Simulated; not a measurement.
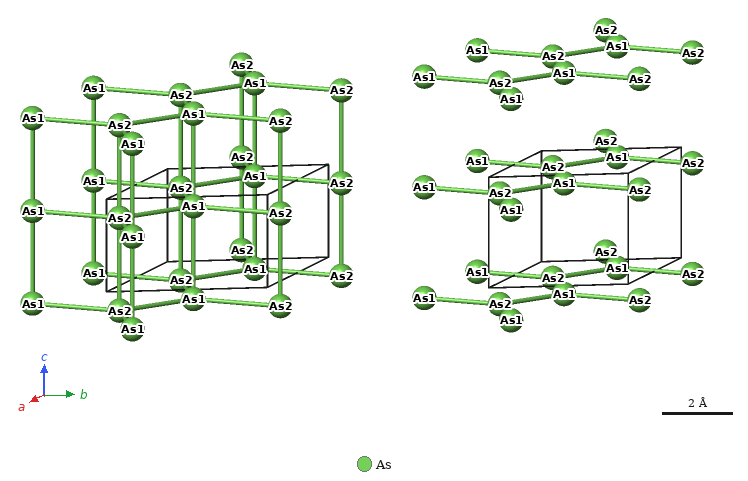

Two geometries of solid As (a generated structure, set up in P6/mmm) (coarse preliminary run), drawn at one scale. One is the start of a relaxation, the other its converged end. Style: ball-and-stick. Shown: the cell of the calculation, repeated 2 × 1 × 2 with one cell outlined, slightly off an axis.

Level of theory: DFT PBE, scalar-relativistic, plane waves, PAW. (plane-wave cutoff 420 eV; k-point mesh 6 × 6 × 6; occupations gaussian; smearing width 0.1 eV; no spin polarisation; cell and atoms relaxed; force threshold 0.04 eV/Å; at most 70 steps)

Which geometry has the lower energy?

The left one is the relaxed one. Over 7 accepted moves (10 points after the start) the energy falls by 1.008 eV per cell of the calculation. All forces vanish by symmetry, so only the cell relaxes. Pressure: 15.19 GPa at the start and 0.08 GPa at the end. The line search rejected the trial step at point 5 of the run, counted from 0. The SCF was repeated twice at an unchanged geometry on a basis and grid sized afresh for the cell, which shifted the energy by 12.4 meV per cell of the calculation at most. The atoms keep their places relative to the cell (all moves are under 0.005 Å). The drawn cell changes as follows: a = b 4.055 → 4.672 Å (+15.2 %), c 3.249 → 2.721 Å (−16.3 %); the volume changes by +11.2 %. Near-neighbour distances that change, for instance: As1–As1 3.249 → 2.721 Å, As1–As2 2.341 → 2.698 Å. The space group stays P6/mmm (No. 191).

Run time: the PBE cell relaxation behind this (2 atoms in its input) needed 9.1 s of wall time on one thread of Intel Xeon 6975P-C (Granite Rapids), with a peak memory of 0.37 GiB. Launch command: `dft run input.yaml --threads 1 --pin off --max-ram 2048MiB --backend cpu --events-out ev --progress --plain --runs-dir out`. The host was shared, so the time is rough. The program was a development build.
